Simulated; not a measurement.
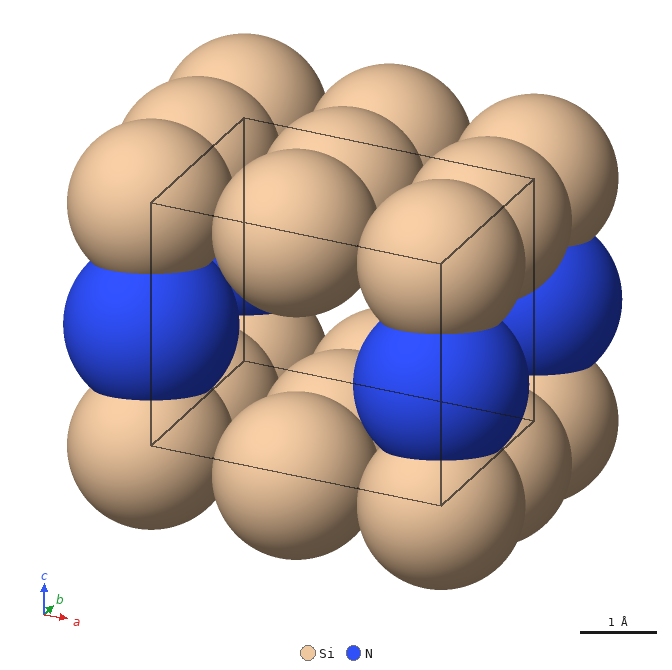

Crystal structure, space-filling style, seen slightly off an axis. The frame is the conventional unit cell; atoms at its boundary are shown with their periodic copies. Cell: a = 5.26 Å, b = 5.26 Å, c = 3.27 Å, α = 90.00°, β = 90.00°, γ = 120.00°.

The structure was taken from a random cell made by a generator, so it need not be a real form of the compound. Earlier steps of the study may have refined or changed the cell and positions. It was run through an electronic-structure code as a DFT input.

Question: What structure is drawn here?

Answer: The stoichiometry is Si$_{4}$N. Symmetry: P6/mmm (No. 191), primitive hexagonal lattice. One cell contains 4 Si, 1 N, 5 atoms in all. The N atoms are each bonded to two Si in a linear arrangement at about 1.6 Å. Si takes two kinds of site: 3f with no bonds drawn; 1a with two N in a linear arrangement at about 1.6 Å.

Method used: DFT PBE, scalar-relativistic, plane waves, PAW. It ran with plane waves up to 420 eV, a 12×12×12 mesh of k-points, Gaussian smearing of 0.1 eV, no spin polarisation.

Question: What is the electronic character?

Answer: No gap: in this calculation bands cross the Fermi level.

Question: How charged are the atoms, by the Bader scheme?

Answer: Si -0.03 to +2.06 e; N -1.98 e.

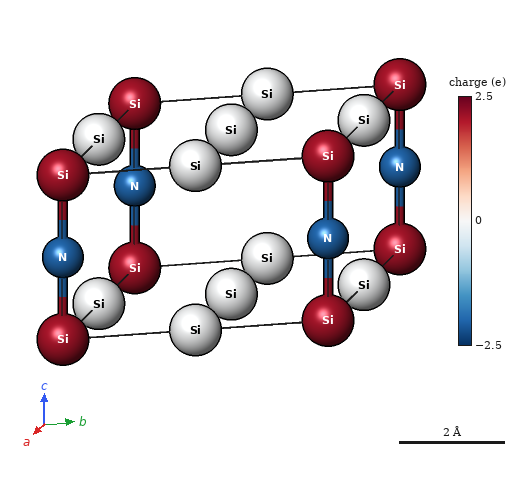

The atoms coloured by those charges. The run's cell of 5 atoms is drawn.

Question: Can this geometry be taken as optimised?

Answer: Yes. All forces vanish to within 0.01 eV/Å. The pressure is 0.0 GPa, close to zero.

The PBE single point behind this (5 atoms in its input) took 97 s of wall time on one thread of Intel Xeon at 2.7 GHz, with a peak memory of 0.53 GiB. Launch command: `dft run input.yaml --threads 1 --pin off --max-ram 2560MiB --backend cpu --events-out ev --progress --plain --runs-dir out`. The host was shared, so the time is rough. The program was a development build.
